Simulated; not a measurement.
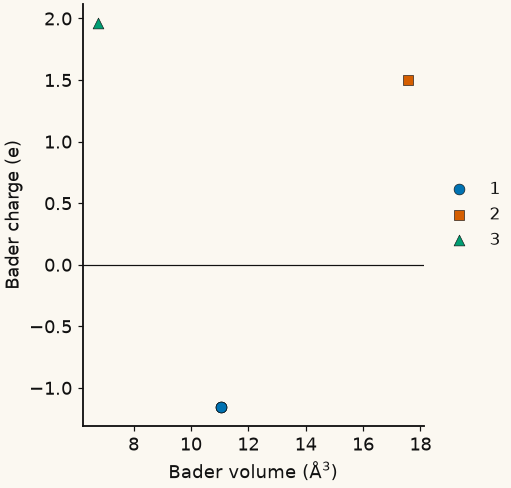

Bader charges of the atoms (positive: electrons lost), against the volumes of their basins.

System: MnPbO3, space group Pm-3m, 5 atoms in the cell, a structure borrowed from another compound; a = 3.86 Å, b = 3.86 Å, c = 3.86 Å, α = 90.00°, β = 90.00°, γ = 90.00°.

Computed with an electronic-structure code: DFT with r2SCAN, PAW plane waves, spin-polarised, 6×6×6 k mesh.

Q: Which number is which element?

A: 1 is O; 2 is Pb; 3 is Mn. The Bader charges are Mn +1.96 e, Pb +1.50 e and O −1.15 e.

The structure was built from a prototype or by substitution, so it need not be a known phase. Spin-orbit coupling is left out, which matters for Pb.

The run behind this (5 atoms in its input) took 62 s (wall time) on one thread (processor not recorded). The program was a development build.
